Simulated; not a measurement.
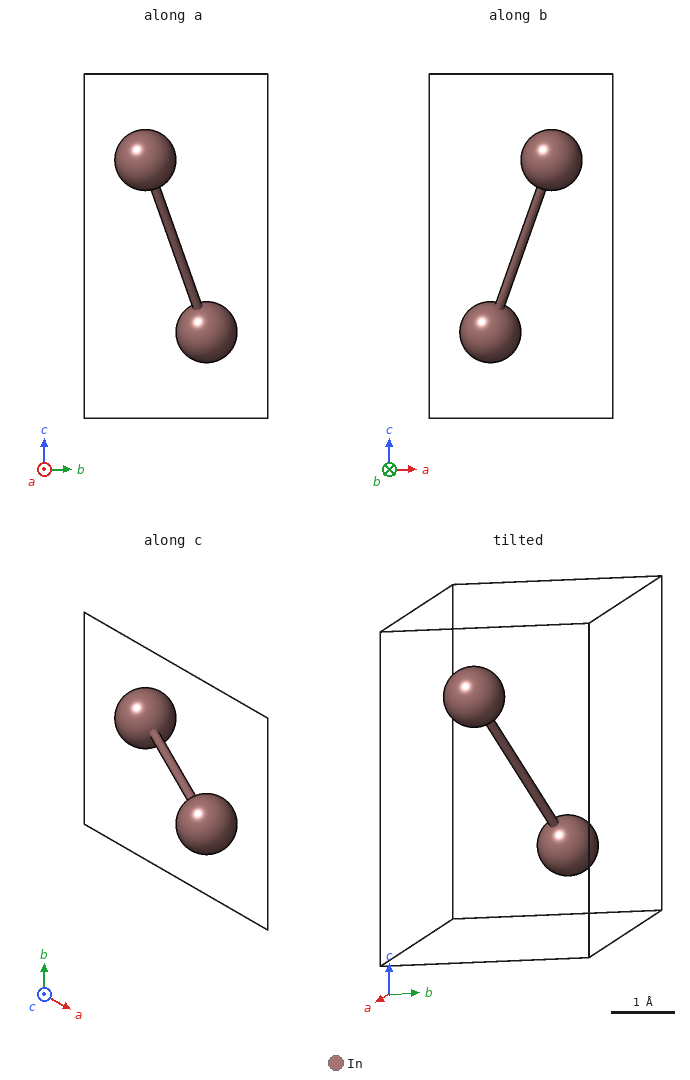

View along the a axis, along the b axis, along the c axis and slightly off an axis, drawn as a ball-and-stick model. The frame is the conventional unit cell; atoms at its boundary are shown with their periodic copies.

Lattice parameters: a = 3.4001 Å, b = 3.4001 Å, c = 5.5260 Å, α = 90.000°, β = 90.000°, γ = 120.000°.

### Set out the cell and atoms as a CIF in P1 with every atom of the cell.

```cif
data_structure
_symmetry_space_group_name_H-M 'P 1'
_symmetry_Int_Tables_number 1
_cell_length_a 3.4001
_cell_length_b 3.4001
_cell_length_c 5.5260
_cell_angle_alpha 90.000
_cell_angle_beta 90.000
_cell_angle_gamma 120.000
_cell_volume 55.32
loop_
_atom_site_label
_atom_site_type_symbol
_atom_site_fract_x
_atom_site_fract_y
_atom_site_fract_z
_atom_site_occupancy
In1 In 0.3333 0.6667 0.2500 1
In2 In 0.6667 0.3333 0.7500 1
```

The structure comes from a structure type filled with this element by a generator (whether the element takes this form wasn't checked). Earlier steps of the study may have refined or changed the cell and positions. The program was used for an electronic-structure calculation on it.
